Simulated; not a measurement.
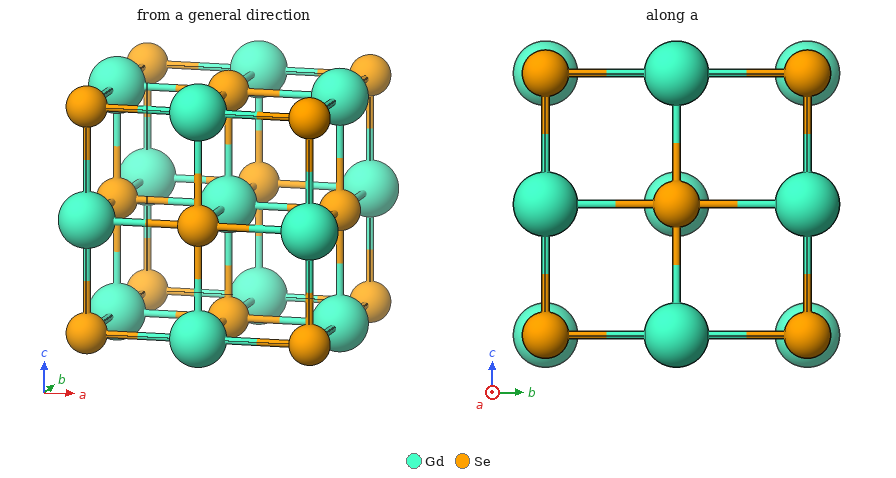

The figure gives a ball-and-stick picture of the atoms, viewed from a general direction and along the a axis. Atoms at the boundary of the conventional unit cell (the box) are drawn once for each face, edge or corner they touch.

Find the formula by counting the atoms in the cell.

Answer. GdSe. The cell holds 4 Gd, 4 Se, counting shared atoms by their share.

Which of the Bravais lattices applies?

Answer. Face-centred cubic.

Identify the structure type.

Answer. Rock salt (NaCl type).

Describe the connectivity.

Answer. The bonds build a three-dimensional framework.

The structure comes from a structure type known for this compound. The cell was then set to another volume. It was run through an electronic-structure code as a DFT input.

Time and hardware: the HSE06 single point behind this (2 atoms in its input) took 53 s on 4 threads of Intel Xeon Platinum 8259CL (Skylake/Cascade Lake), with a peak memory of 1.8 GiB. The host was shared with other jobs. The program was a development build.
